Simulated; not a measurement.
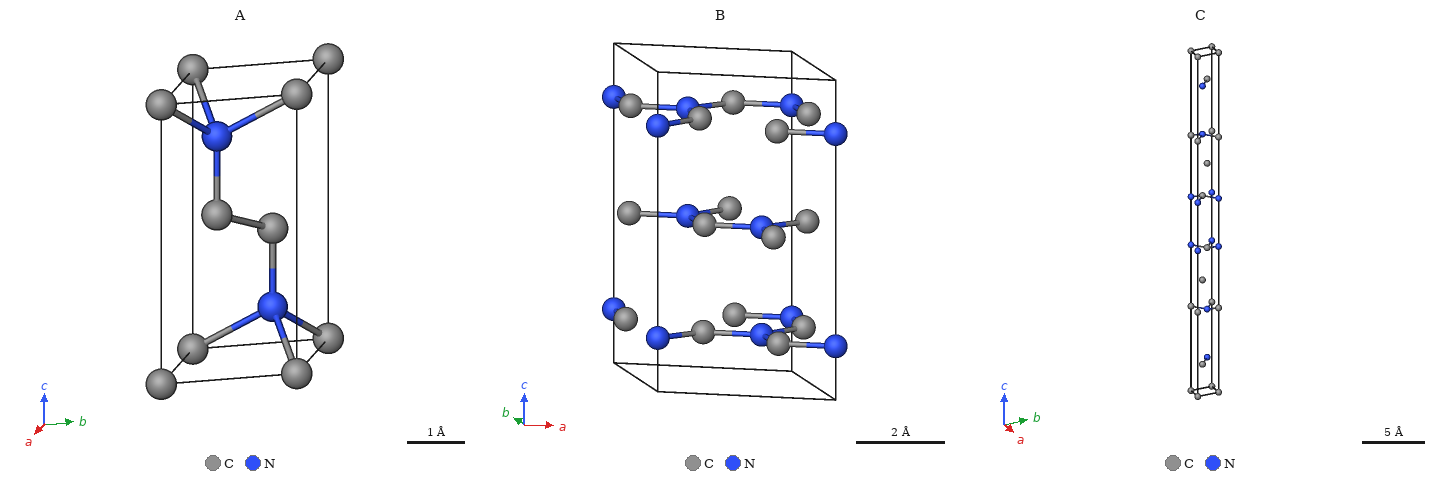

Three structures of C3N2, each relaxed to rest (conventional cells in solid outline, small ones repeated, each panel with its own scale). Method: DFT PBE, scalar-relativistic, plane waves, PAW, without spin polarisation.

> What are the structures shown?

A: 5 atoms a cell on a primitive hexagonal lattice, P-3m1; B: 15 atoms a cell on a rhombohedral (trigonal R) lattice, R32; C: 15 atoms a cell on a rhombohedral (trigonal R) lattice, R-3m.

> Rank them by energy, lowest first.

A, then C (+440 meV/atom) and B (+629 meV/atom), energies at zero smearing.

> Collect the results in a table.

| panel | structure | E − E(lowest) (meV/atom) | volume (Å³/atom) | gap (eV) |
| --- | --- | --- | --- | --- |
| A | P-3m1 | 0 | 5.7 | 1.61 |
| C | R-3m | 440 | 8.9 | metal |
| B | R32 | 629 | 7.7 | metal |

Some of these may be structure types tried for this composition rather than known phases, and the most stable form need not be among them. Gaps are taken on the k-mesh, the band path or extra points of each run.

Run times: 3 timed runs behind this (PBE cell relaxation; inputs of 5 atoms) took 19 s to 7.2 min of wall time each, on one thread of Arm Neoverse V1. Launch command: `dft run input.yaml --threads 1 --pin off --max-ram 2560MiB --backend cpu --events-out ev --progress --plain --runs-dir out`. The hosts were shared with other jobs. The program was a development build.
